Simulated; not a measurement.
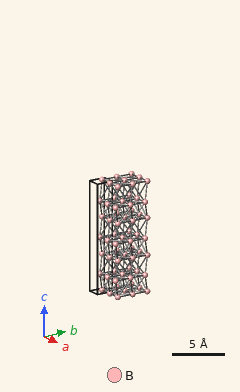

Starting structure of a crystal of B (a generated structure, set up in P6_3mc) (coarse preliminary run). Style: ball-and-stick. Shown: the cell of the calculation, repeated 3 × 3 × 1 with one cell outlined, slightly off an axis.

Method: DFT PBE, scalar-relativistic, plane waves, PAW.

Input file:
```yaml
crystal:
  lattice:
    - [2.22093163, 0.0, 0.0]
    - [-1.11046582, 1.92338321, 0.0]
    - [0.0, 0.0, 10.81593994]
  atoms:
    - { symbol: B, position: [0.66666667, 0.33333333, 0.83062619] }
    - { symbol: B, position: [0.33333333, 0.66666667, 0.66813409] }
    - { symbol: B, position: [0.66666667, 0.33333333, 0.16813409] }
    - { symbol: B, position: [0.33333333, 0.66666667, 0.00157258] }
    - { symbol: B, position: [0.66666667, 0.33333333, 0.50157258] }
    - { symbol: B, position: [0.33333333, 0.66666667, 0.33062619] }
basis:
  ecutwfc: 420
kpoints:
  mp_grid: { grid: [12, 12, 2] }
hamiltonian:
  xc: pbe
scf:
  occupations: { method: gaussian, width: 0.1 }
  lower_state_search: "off"
output:
  forces: true
  stress: true
  eigenvalues: true
relax:
  adjacent_minimum: "off"
  f_tol: 0.04
  max_steps: 70
  cell: { stress_tol: 0.4 }
```

Command:
```bash
dft run input.yaml --threads 1 --pin off --max-ram 2560MiB --backend cpu --events-out ev --progress --plain --runs-dir out
```

Question: Where does the relaxation end?

Answer: The energy falls by 1069 meV per atom in 37 accepted moves (43 points after the start). The largest force component goes from 0.14 to 0.00063 eV/Å. The pressure goes from −37.47 to 0.17 GPa. The line search rejected the trial steps at points 15, 26 of the run, counted from 0. At 4 points the geometry stayed and the basis and grid were re-selected for the new cell (energy shift of 122 meV per atom at most each time). The largest moves relative to the cell, 0.083 Å, are those of B1 and B6. B6 goes along +c. The drawn cell changes as follows: a = b 2.221 → 1.714 Å (−22.8 %), c 10.816 → 26.208 Å (+142.3 %); the volume changes by +44.4 %. Some distances before and after: B1–B2 2.176 → 4.489 Å, B2–B5 2.211 → 4.483 Å, B1–B4 2.250 → 4.464 Å, B1–B1 2.221 → 1.714 Å. Within 0.06 Å the space group is P6_3/mmc at the start and P6_3/mmc at the end; at a tighter tolerance it can be lower. Cost: 4.6 min on 1 thread of Intel(R) Xeon(R) Processor @ 2.50GHz (Skylake/Cascade Lake), on a shared host, peak memory 0.39 GiB.

Final geometry:

```
B
1.0
     1.71445    0.00000    0.00000
    -0.85723    1.48476    0.00000
     0.00000    0.00000   26.20829
B
6
Direct
  0.66667 0.33333 0.83378
  0.33333 0.66667 0.66670
  0.66667 0.33333 0.16670
  0.33333 0.66667 0.99986
  0.66667 0.33333 0.49986
  0.33333 0.66667 0.33378
```

After the run, drawn alike:

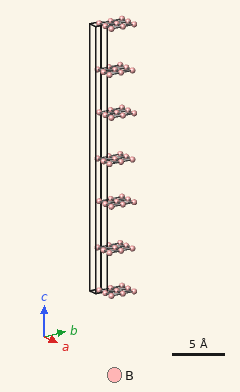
